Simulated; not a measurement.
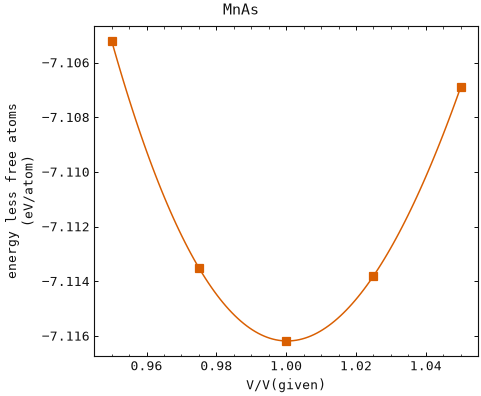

The picture above shows the energy less free atoms against V/V(given) for MnAs, space group Fm-3m (No. 225) (cell built by us, not taken from a database).

The given structure:
```cif
data_structure
_symmetry_space_group_name_H-M 'P 1'
_symmetry_Int_Tables_number 1
_cell_length_a 3.6529
_cell_length_b 3.6529
_cell_length_c 3.6529
_cell_angle_alpha 60.000
_cell_angle_beta 60.000
_cell_angle_gamma 60.000
_cell_volume 34.47
loop_
_atom_site_label
_atom_site_type_symbol
_atom_site_fract_x
_atom_site_fract_y
_atom_site_fract_z
_atom_site_occupancy
Mn1 Mn 0.00000 0.00000 0.00000 1
As1 As 0.50000 0.50000 0.50000 1
```

Calculation: periodic Kohn-Sham DFT of a crystal at fixed atoms, scaled to the stated factor times the given cell; pressure positive in compression, energy less spherical unpolarised free atoms. Level: PBE, collinear spin. The state reached is ferromagnetic.

method all-electron LAPW; relativity scalar; k mesh 12×12×12; occupations Fermi–Dirac; smearing width 0.08 eV; basis error target 1 (meV/atom); nucleus Gaussian.

V(given) is 17.23 Å³/atom.

From this curve and the settings, what does the calculation give for the pressure and cell moment at the same points?

The pressure falls from 4.186 GPa at V/V(given) 0.950 to −3.326 GPa at 1.050, and changes sign near 1.000. The cell moment rises from 3.547 μB at V/V(given) 0.950 to 3.789 μB at 1.050.

| V/V(given) | pressure (GPa) | cell moment (μB) |
| --- | --- | --- |
| 0.950 | 4.186 | 3.547 |
| 0.975 | 1.998 | 3.624 |
| 1.000 | 0.021 | 3.689 |
| 1.025 | −1.747 | 3.743 |
| 1.050 | −3.326 | 3.789 |

Keep in mind: the moment on Mn can depend on the start.

Timing: 5 timed runs behind this (inputs of 2 atoms) took 31 to 43 s of wall time each (median 34 s), on one thread (processor not recorded). Launch command: `dft run input.yaml --threads 1 --pin off --max-ram 3072MiB --backend cpu --events-out ev --progress --plain --runs-dir out`. The program was a development build.
